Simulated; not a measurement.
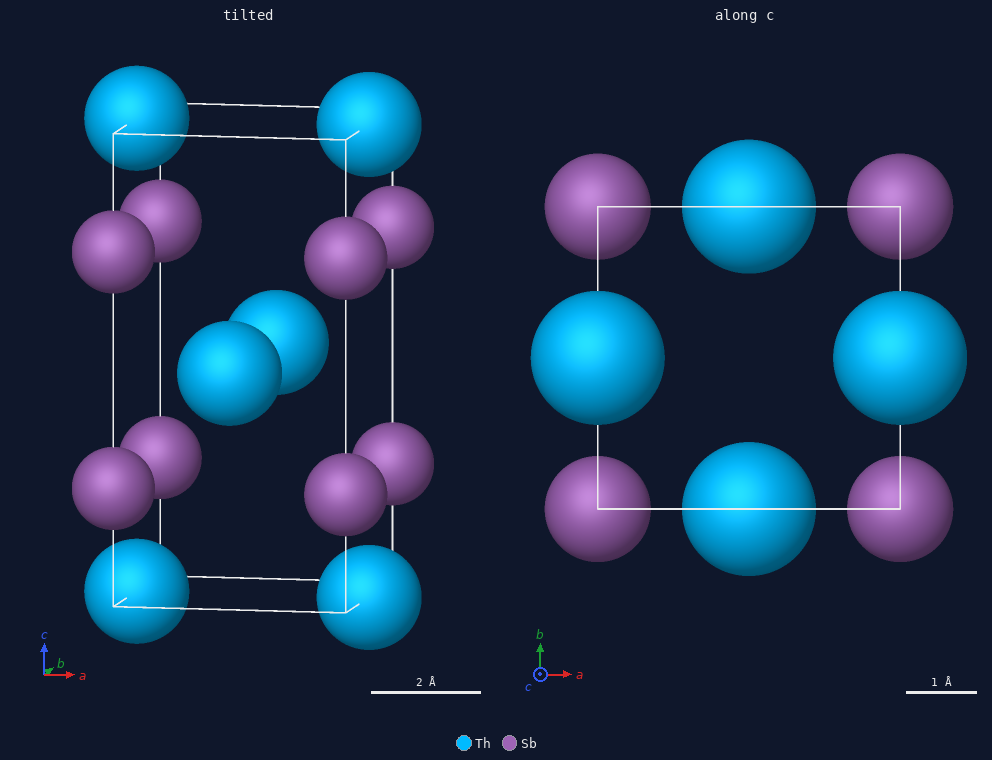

The figure gives a spheres-only picture of the atoms, viewed slightly off an axis and along the c axis. The wireframe shows the conventional unit cell.

ThSb, space group P4_2/mmc (No. 131), a = 4.366 Å, b = 4.366 Å, c = 8.791 Å, α = 90.00°, β = 90.00°, γ = 90.00°. It goes back to a structure type filled with these elements by a generator (whether the compound takes this form wasn't checked). Earlier steps of the study may have refined or changed the cell and positions. The program was used for an electronic-structure calculation on it.

This one geometry was computed with an electronic-structure code (DFT, plane waves, PAW) at four levels of theory: r2SCAN, PBEsol, PBE with spin-orbit coupling and LDA.

Question: Which level gives the highest pressure at this volume, and what does that say about its equilibrium volume?

Answer: Highest: r2SCAN (0.3 GPa) and PBE with spin-orbit coupling (-0.1 GPa), which points to the largest equilibrium volume. Lowest, with the smallest volume: LDA (-3.0 GPa). Levels within 0.5 GPa of each other can't be told apart.

Question: How does the band gap change with the level of theory?

Answer: All levels give a metal.

Question: Collect the results in a table.

Answer:
| level | cutoff (eV) | k-mesh of the run's cell | gap (eV) | pressure (GPa) |
| --- | --- | --- | --- | --- |
| r2SCAN | 500 | 8×8×4 | metal | 0.3 |
| PBEsol | 420 | 8×8×4 | metal | -2.0 |
| PBE with spin-orbit coupling | 420 | 8×8×4 | metal | -0.1 |
| LDA | 420 | 8×8×4 | metal | -3.0 |

Gaps are taken on the k-mesh, the band path or extra points of each run.

Wall times with 4 atoms in the input: LDA single point, 11 s; PBEsol single point, 14 s; r2SCAN single point, 25 s; PBE single point with spin-orbit coupling, 79 s. They ran on 2 threads (processor not recorded). Each time covers all that its run computed. The program was a development build.
